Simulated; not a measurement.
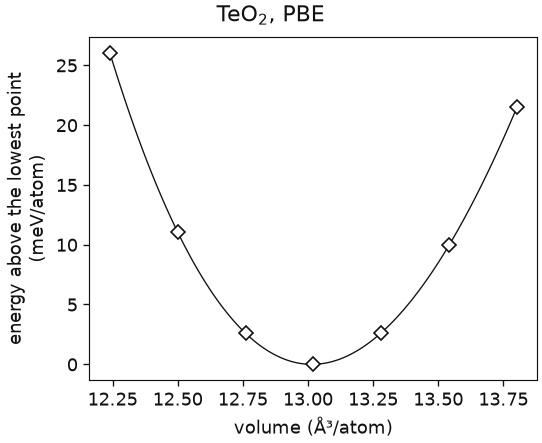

Plotted: energy above the lowest point against volume for TeO₂, space group Fm-3m (No. 225) (one of a set of cubic test structures, which need not be the stable phase).

Computed with a development build: equation of state of a cubic crystal from periodic Kohn-Sham density functional theory without spin, third-order Birch-Murnaghan fit to the free energies; pressure corrected for the finite basis. Level: PBE.

```tsv
setting	value
structure type	fluorite
atoms in cell	3
space group number	225
lattice centring	face-centred primitive
k mesh	12×12×12
occupation method	Fermi–Dirac
occupation width	0.06123 eV
wave cutoff	420 eV
datasets	soft-1 PAW
density tolerance	1e-07 eV
bands	18
density cutoff ratio	4
search for lower states	default
```

From this curve and the settings, what does the calculation give for the pressure at the same points?

The pressure falls from 11.4 GPa at volume 12.24 Å³/atom to −8.3 GPa at 13.80 Å³/atom, and changes sign near 13.02 Å³/atom.

```
volume (Å³/atom)  pressure (GPa)
           12.24            11.4
           12.50             7.1
           12.76             3.3
           13.02            -0.1
           13.28            -3.1
           13.54            -5.8
           13.80            -8.3
```

Keep in mind: cubic model structure, not the ambient form.
